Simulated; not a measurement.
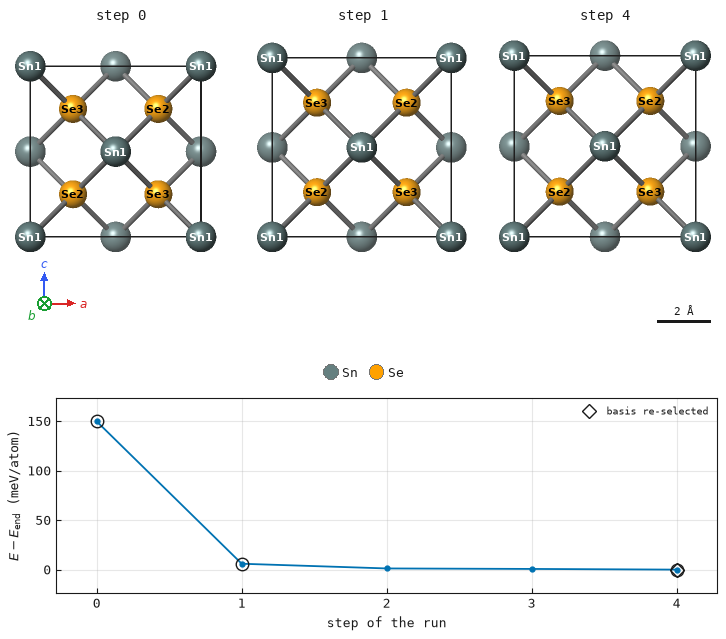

Frames of a relaxation of solid SnSe₂ (built on the fluorite type), marked on the history of the run. The picture is a ball-and-stick view of the conventional cell (4 times the calculation's cell), seen along the b axis. Lengths and directions refer to the drawn axes.

All numbers below come from DFT, PBE, plane waves, PAW. Set-up: plane-wave cutoff 420 eV; k-point mesh 6 × 6 × 6; occupations fermi dirac; smearing width 0.02 eV; no spin polarisation; cell and atoms relaxed; force threshold 0.005 eV/Å.

Describe the path.

No atom moves by more than 0.005 Å relative to the cell. Cell: a = b = c 6.488 → 6.891 Å (+6.2 %). Volume +19.8 %. Near-neighbour distances that change, for instance: Sn1–Se2 2.809 → 2.984 Å. The space group stays Fm-3m (No. 225). The energy falls by 150 meV per atom in 3 accepted moves (4 points after the start). All forces vanish by symmetry, so only the cell relaxes. Pressure: 12.87 GPa at the start and −0.03 GPa at the end. The SCF was repeated once at an unchanged geometry on a basis and grid sized afresh for the cell, which shifted the energy by 0.7 meV per atom at most. Energy changes below include the shifts from bases selected anew. From step 0 to 1: volume +15.3 %, energy −144 meV per atom. From step 1 to 4: volume +3.9 %, energy −5.9 meV per atom.

```tsv
step	E − E(0), meV/atom	pressure, GPa	volume, Å³/atom	note
0	0.00	12.87	22.758	
1	-143.78	1.81	26.252	
2	-148.53	0.55	26.926	
3	-149.03	-0.02	27.270	
4	-149.72	-0.03	27.270	same geometry, new basis
```

The PBE relaxation behind this (3 atoms in its input) took 7.2 s on 2 threads of Intel Xeon Platinum 8488C (Sapphire Rapids). The command was `dft run input.yaml --threads 2 --pin off --max-ram 2211MiB --backend cpu --events-out ev --progress --plain --runs-dir out`. The host was shared, so the time is rough. The program was a development build.
